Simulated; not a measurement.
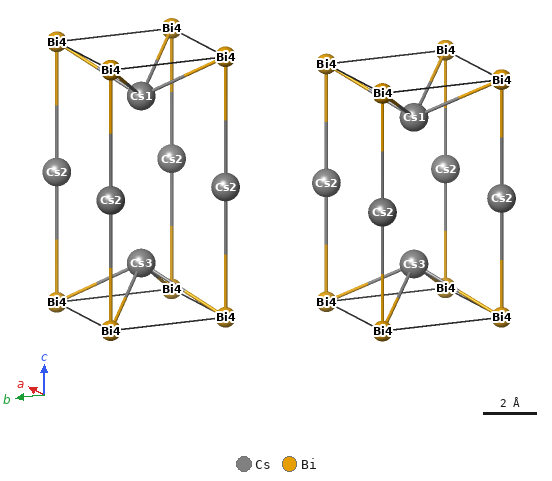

Two geometries of a crystal of Cs₃Bi (built on the Nb3Pd-65 type type), drawn at one scale. One is the start of a relaxation, the other its converged end. The picture is a ball-and-stick view of the cell of the calculation, seen from a free direction.

The calculation used DFT, r2SCAN+rVV10, plane waves, PAW. Set-up: plane-wave cutoff 500 eV; k-point mesh 6 × 6 × 2; occupations fermi dirac; smearing width 0.03 eV; no spin polarisation; cell and atoms relaxed; force threshold 0.01 eV/Å; at most 120 steps.

Q: Which of the two is the end point?

A: The right one is the relaxed one. After 5 accepted moves (6 points after the start) the energy has fallen by 33.5 meV per cell of the calculation. The largest force component goes from 0.053 to 0.00054 eV/Å. The pressure goes from 0.23 to 0.00 GPa. The SCF was repeated once at an unchanged geometry on a basis and grid sized afresh for the cell, which shifted the energy by 0.1 meV per cell of the calculation at most. The largest moves relative to the cell, 0.11 Å, are those of Cs1 and Cs3. Cs1 goes along −c. Bi stays in place. The drawn cell changes as follows: a = b 4.877 → 5.056 Å (+3.7 %), c 10.329 → 9.424 Å (−8.8 %), γ 90.1° → 90.0°; the volume changes by −2.0 %. Some distances before and after: Cs2–Bi4 5.164 → 4.712 Å, Cs1–Cs3 3.709 → 3.610 Å, Cs1–Bi4 3.912 → 4.005 Å. Bond angles that change, for instance: Bi4–Cs3–Bi4 123.4° → 126.4°, Bi4–Cs3–Bi4 123.5° → 126.4°. The space group (tolerance 0.01 Å) goes from Cmmm (No. 65) to P4/mmm (No. 123). The run took 110 s on 2 threads of AMD EPYC 7R13 Processor (Zen 3), on a shared host, peak memory 1.5 GiB.
